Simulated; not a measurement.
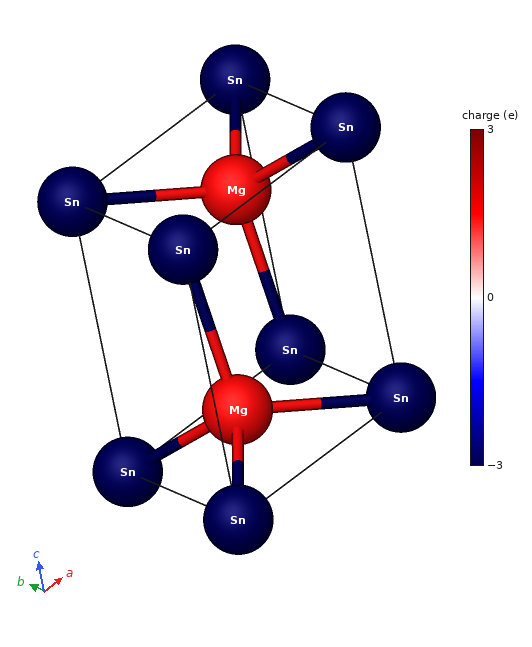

Ball-and-stick drawing of the structure, looking slightly off an axis. The simulation cell is drawn as a box. The atoms of this Mg2Sn cell are coloured by their Bader charge.

Computational set-up: unnamed code, DFT, PAW plane waves, PBE, plane waves up to 420 eV, the zone sampled with 9×9×9 points, Fermi-Dirac smearing of 0.049 eV, no spin polarisation.

> Interpret the colouring.

Most positive: Mg; most negative: Sn. Charges: about Mg +1.4 e; Sn -2.8 e.

Note that this is a generated cell, made by putting these elements into a known structure type (the compound may or may not exist in this form), and that it hasn't been relaxed. It went into a calculation with the program.

The run behind this (3 atoms in its input) needed 21 s of wall time on one thread (processor not recorded). The program was a development build.
